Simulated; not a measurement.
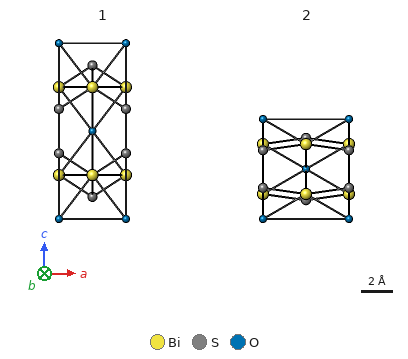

Two geometries of crystalline Bi$_{2}$S$_{2}$O (built on the ThCr2Si2 type) (coarse preliminary run), drawn at one scale. One is the start of a relaxation, the other its converged end. A ball-and-stick model of the conventional cell (2 times the calculation's cell), seen along the b axis. Lengths and directions refer to the drawn axes.

The calculation used DFT PBEsol, scalar-relativistic, plane waves, PAW. Set-up: plane-wave cutoff 420 eV; k-point mesh 6 × 6 × 6; occupations gaussian; smearing width 0.1 eV; no spin polarisation; cell and atoms relaxed; force threshold 0.04 eV/Å; at most 70 steps.

Which geometry has the lower energy?

Answer. Structure 2 is the relaxed one. Case: ThCr2Si2 type (I4/mmm, No. 139). Over 16 accepted moves (18 points after the start) the energy falls by 923 meV per atom. The largest force component goes from 2.2 to 0.0082 eV/Å. Pressure: 16.83 GPa at the start and 0.11 GPa at the end. The SCF was repeated twice at an unchanged geometry on a basis and grid sized afresh for the cell, which shifted the energy by 98.1 meV per atom at most. The largest moves relative to the cell, 0.41 Å, are those of S atoms. O and Bi stay in place. The drawn cell changes as follows: a = b 4.361 → 5.602 Å (+28.5 %), c 11.443 → 6.505 Å (−43.2 %); the volume changes by −6.2 %. Near-neighbour distances that change, for instance: O–S 4.280 → 2.027 Å, Bi–Bi 3.084 → 3.961 Å, S–S 2.884 → 2.451 Å, Bi–O 3.597 → 3.239 Å. Among the angles between lasting bonds that change: Bi–S–Bi 113.9° → 163.7°, S–Bi–S 113.9° → 163.7°, S–Bi–S 107.3° → 91.1°. The space group stays I4/mmm (No. 139). Cost: 120 s on 1 thread of Arm Neoverse V1, with other jobs on the host, peak memory 0.41 GiB.
